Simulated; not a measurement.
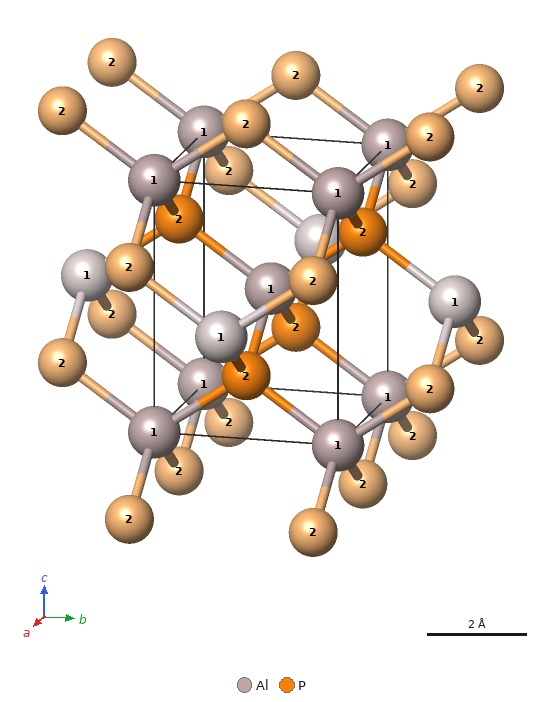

*The structure (ball-and-stick view of the cell 2 times as large as that of the calculation, set on its symmetry axes, seen slightly off an axis; neighbours outside the cell are drawn fainter; atoms are numbered from 1 in the order of the input).*

Near neighbours in the crystal (not all of them lie inside the picture): Al has 4 P at 2.35 Å; P has 4 Al at 2.35 Å.

## Band-structure calculation of AlP

AlP (I-4m2, 2 atoms in the cell), computed with DFT, PBE, plane waves, PAW, no spin polarisation.

The structure was built on a prototype by a generator. The geometry comes from this level: r2SCAN (a point of a series of strains). It belongs to a series of runs on one base structure; here: uniaxial_z strain -3.0%. Figures and captions count atoms from 1; the log counts them from 0 in places.

Output
```
scf.n_extra_bands = 4 over 4 filled bands (N_el = 8.0): the run solves 8 bands
Engine: dft, x86_64-unknown-linux-gnu
Pseudopotentials: kind: paw
Pseudopotential: Al, paw, valence charge 3, recommended cutoff 420 eV (normal), Al.paw
Pseudopotential: P, paw, valence charge 5, recommended cutoff 420 eV (normal), P.paw
Functional definition: PBE
  parameter kappa = 0.804
  parameter beta = 0.06672455060314922
  exchange = pbe_x(kappa = kappa, mu = beta*pi^2/3)
  correlation = pbe_c(beta = beta)
Crystal: 2 atoms, lattice volume = 39.875 Å³
Basis set: ecut = 420 eV, 773 PW (Γ), exchange–correlation on 54×54×54 points (8 copies of the dense FFT grid, shifted against one another)
Bands: 8, of which v1, the nominal top of the filled ones, is band 4 counted from 1 (3 counted from 0)
Symmetry: 8 space group operations
Space group: I-4m2 (ITA 119), of the structure as read, at distance tolerance 3.4e-5 Å
k-points: 59 of 512 (time reversal used)
Non-local potential: Al, projectors of the file, l = 0: 2, l = 1: 2, l = 2: 1
Non-local potential: P, projectors of the file, l = 0: 2, l = 1: 2, l = 2: 2
PAW form: soft (Blöchl's): semilocal exchange-correlation on the pseudo side does not see the compensation charge
PAW one-centre angular grid: Al, 110 points (default); XC on 64 Gauss nodes
PAW one-centre angular grid: P, 110 points (default); XC on 64 Gauss nodes
Initial density: superposition of atomic densities (neutral atoms: chi_scale 0, normalization atom), corrected by the library's trained network
Initial wavefunctions: pseudopotential atomic-orbital guess
Functional: x = pbe(κ = 0.804, μ = 0.2195149727645171), c = pbe(β = 0.06672455060314922)
SCF iter   1: F=—  HF=-1294.414725 eV  |F-HF|=—  |Δ(HF+E_count)|=         —  Δρ=1.16e-3  dr2=8.33e-4  ethr=1.77e-3  ⟨swp⟩=6.5  Hψ=4597  notcnv=0
preconditioner: auto → none  [insulator: Δε(μ)=1.330 eV  Ē_g=10.067 eV  σ=0.020 eV  W_gap=1.00  n_scr=8 (ndim 8)  ℏωp=16.6 eV  f_vac=0.000  D(μ)=0.00/eV (n_scr^D=0)  ε∞_Penn≈3.7]
SCF iter   2: F=—  HF=-1294.414640 eV  |F-HF|=—  |Δ(HF+E_count)|=   8.53e-5  Δρ=3.56e-4  dr2=3.60e-5  ethr=1.04e-5  ⟨swp⟩=2.2  Hψ=1311  notcnv=0
SCF iter   3: F=—  HF=-1294.414703 eV  |F-HF|=—  |Δ(HF+E_count)|=   6.39e-5  Δρ=1.43e-4  dr2=4.75e-6  ethr=4.50e-7  ⟨swp⟩=2.3  Hψ=712  notcnv=0
SCF iter   4: F=—  HF=-1294.414713 eV  |F-HF|=—  |Δ(HF+E_count)|=   9.07e-6  Δρ=1.67e-5  dr2=1.75e-7  ethr=5.94e-8  ⟨swp⟩=2.2  Hψ=688  notcnv=0
iter 5 did not close the SCF: its close was put off for the readings that it lacked (scf_convergence_deferred on its scf_iter line)
SCF iter   5: F=-1294.414712 eV  HF=-1294.414712 eV  |F-HF|=3.02e-9  |Δ(HF+E_count)|=   5.89e-8  Δρ=2.82e-6  dr2=1.80e-9  ethr=2.18e-9  ⟨swp⟩=2.5  Hψ=695  notcnv=0
SCF iter   6: F=-1294.414712 eV  HF=-1294.414712 eV  |F-HF|=1.84e-10  |Δ(HF+E_count)|=   3.78e-9  Δρ=7.84e-7  dr2=3.43e-10  ethr=2.25e-11  ⟨swp⟩=6.8  Hψ=3414  notcnv=0
SCF 1 converged in 6 iterations: F = -1294.414712 eV  dr2 = 3.43e-10
  greatest PAW one-centre occupation: 0.781 electrons in one spin orbital (limit 2), on the P atom at site 1 (counted from 0), in its partial waves of l = 0
NSCF: frozen V_eff on 6 k-points
SCF converged after 6 iterations
Free energy (F): -1294.414712 eV
Harris-Foulkes:  -1294.414712 eV  (|F-HF|=1.84e-10)
Internal energy: -1294.414712 eV  (E = F + TS)
E sigma→0 (E₀):  -1294.414712 eV
Fermi energy:    6.008468 eV
--- Per-component energies (eV) ---
  E_band       = 6.043983
  E_kinetic    = 94.595562
  E_local      = -80.656082  (includes V_loc(G=0)·N_el)
  E_nonlocal   = 44.858222
  E_hartree    = 24.589567
  E_xc         = -101.872096
  E_vxc        = -90.490341  (∫ρ·V_xc dr)
  E_paw        = -1037.006268  (= ΣΔE_a)
  E_vpaw       = -11.442425  (= ΣTr[D̂ρ^β])
  E_aug_tail   = 0.000001  (compensation charges beyond the density's cutoff)
  E_ewald      = -238.923620
  E_smearing   = -0.000000  (= −TS)
  E_closure    = -0.000000  (closes the sum)
  Σ components = -1294.414712   (vs F -1294.414712, Δ=0.00e0)
--- Forces (eV/Å), atoms counted from 1 ---
  atom   1  Al     0.00000000     0.00000000    -0.00000000
  atom   2  P     -0.00000000     0.00000000    -0.00000000
  max |Σ_I F_I| component: 4.16e-17 eV/Å
--- Stress (GPa, compression-positive) ---
        3.604935      -0.000000       0.000000
        0.000000       3.604935       0.000000
        0.000000       0.000000       5.358897
  P = ⅓ Tr σ = 4.1896 GPa (41.896 kbar)
--- Band table (eV; the first three rows and the last of 59) ---
  k-point 0: bands = ["-6.3736", "5.1982", "5.1982", "5.3367", "8.7184", "9.8164", "9.8511", "9.8511"]
  k-point 1: bands = ["-6.1972", "4.0144", "5.0328", "5.1564", "9.0719", "10.1109", "10.1288", "10.4370"]
  k-point 2: bands = ["-5.6999", "2.0373", "4.7053", "4.8851", "8.6429", "10.3477", "10.4993", "12.3105"]
  k-point 58: bands = ["-3.8844", "0.0138", "2.9610", "2.9610", "6.6802", "7.5210", "16.4230", "16.4230"]
```

File rho_z.tsv
```
# z_ang	rho[e/angstrom^3]
# format = dft-planar-average/11
# lattice	0.000000000	2.739257207	2.657079490
# lattice	2.739257207	0.000000000	2.657079490
# lattice	2.739257207	2.739257207	0.000000000
# sites	2
# site	13	0.000000000	0.000000000	0.000000000
# site	15	1.369628603	1.369628603	1.328539745
0.000000	2.296280e-1
0.143478	2.643127e-1
0.286955	2.933596e-1
0.430433	3.122196e-1
0.573910	3.191758e-1
0.717388	3.156133e-1
0.860865	3.045362e-1
1.004343	2.893097e-1
1.147821	2.732256e-1
1.291298	2.584618e-1
1.434776	2.446137e-1
1.578253	2.291029e-1
1.721731	2.097749e-1
1.865209	1.871039e-1
2.008686	1.638531e-1
2.152164	1.429920e-1
2.295641	1.262709e-1
2.439119	1.141569e-1
2.582596	1.063061e-1
2.726074	1.021210e-1
2.869552	1.011440e-1
3.013029	1.033220e-1
3.156507	1.093453e-1
3.299984	1.205891e-1
3.443462	1.384222e-1
3.586940	1.633758e-1
3.730417	1.945982e-1
```

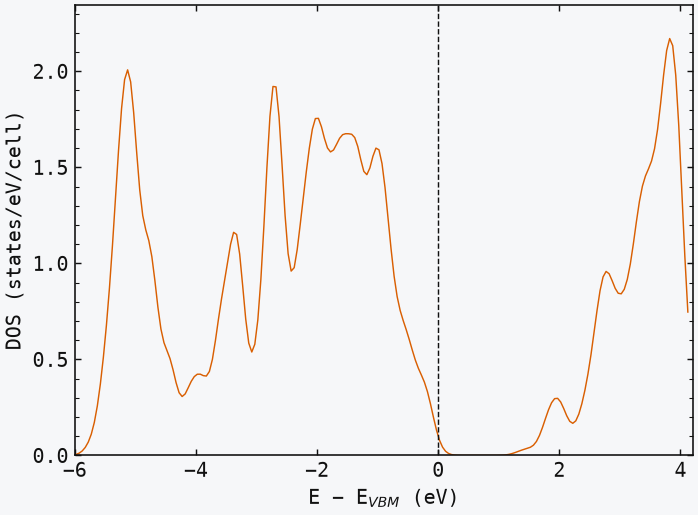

*Density of states (the curve is built from the levels of the k mesh with Gaussians 0.3 eV wide, which also blur the band edges), with energies from the valence-band top.*

There is a gap of 1.34 eV on the k-point mesh. Small ripples come from the finite k-point mesh.

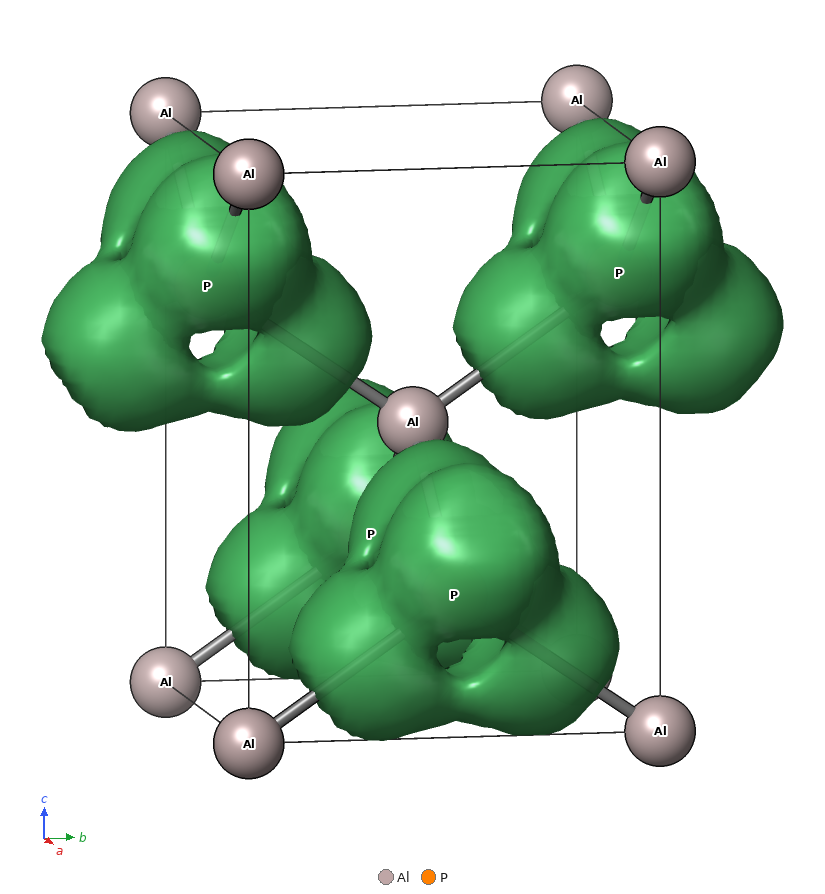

*Isosurface of the ELF at 0.75 (green), seen slightly off an axis. Core shells and regions of very low density are left out. Sticks mark near contacts. The outline is the cell set on symmetry axes.*

The fields are those of the smooth PAW valence density.

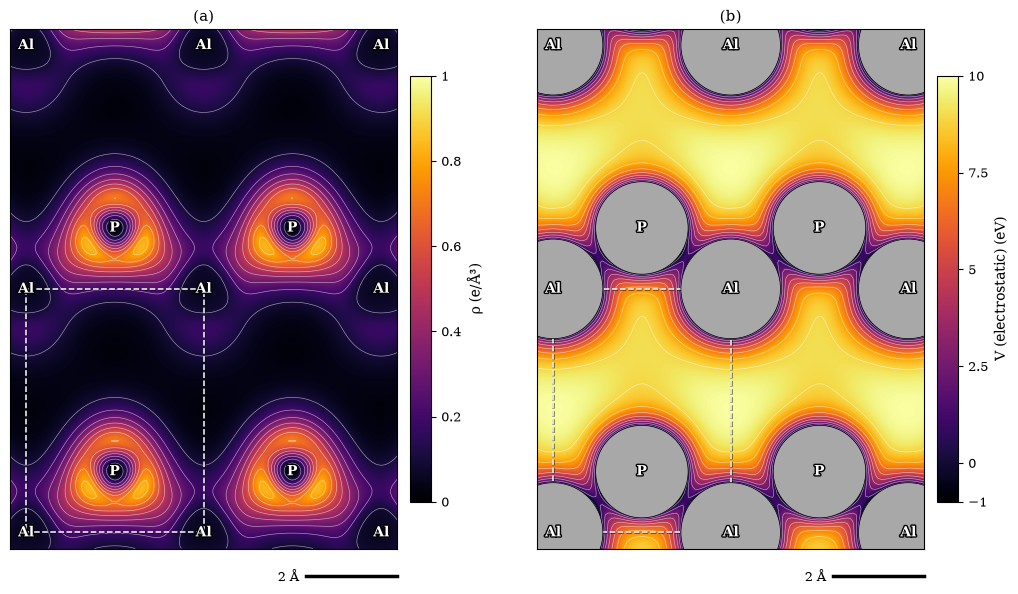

*(a) valence electron density; (b) electrostatic potential energy of an electron on the (100) plane of the conventional cell. Grey discs, where drawn, cover atomic cores.*

Al–P (2.35 Å): the density is about 0.53 e/Å³ at the midpoint. Away from the nuclei the density in this plane falls to 0.02 e/Å³ at its lowest. Outside the cores the potential energy rises away from the atoms and is highest about 2.3 Å from the nearest atoms; outside the discs it spans about 10 eV, and its zero is arbitrary.

This output came from the following input.

The input
```yaml
crystal:
  lattice:
    - [0.0, 2.7392572066, 2.6570794904]
    - [2.7392572066, 0.0, 2.6570794904]
    - [2.7392572066, 2.7392572066, 0.0]
  atoms:
    - { symbol: Al, position: [0.0, 0.0, 0.0] }
    - { symbol: P, position: [0.25, 0.25, 0.25] }
kpoints:
  mp_grid: { grid: [8, 8, 8] }
  band_path:
    path:
      - [0.0, 0.0, 0.0]
      - [-0.5, -0.5, 0.0]
      - [-0.375, -0.375, 0.25]
      - [-0.375, 0.0, 0.375]
      - [0.0, 0.0, 0.5]
      - [-0.5, -0.25, 0.25]
    npoints: 1
hamiltonian:
  xc: pbe
scf:
  occupations: { method: fermi_dirac, width: 0.02 }
  n_extra_bands: 4
output:
  forces: true
  stress: true
  eigenvalues: true
  write_density: true
  write_potential: true
  elf: true
  volumetric_format: npy
```

Command:
```bash
dft run input.yaml --threads 2 --pin off --max-ram 18432MiB --backend cpu --events-out ev --progress --plain --runs-dir out
```

Results in brief

```tsv
quantity	value
outcome	converged
space group (tolerance 0.01 Å)	I-4m2 (119)
electrons treated	8
free energy	−1294.4147 eV
Fermi energy	6.008 eV
gap on the k-point mesh	1.34 eV
pressure	4.19 GPa
largest force (length of the vector)	under 0.001 eV/Å
hardware	2 threads of AMD EPYC (Zen 3), 264 GiB of memory available, shared host
wall time	1 s (CPU time 1.9 s)
peak memory	0.45 GiB
```
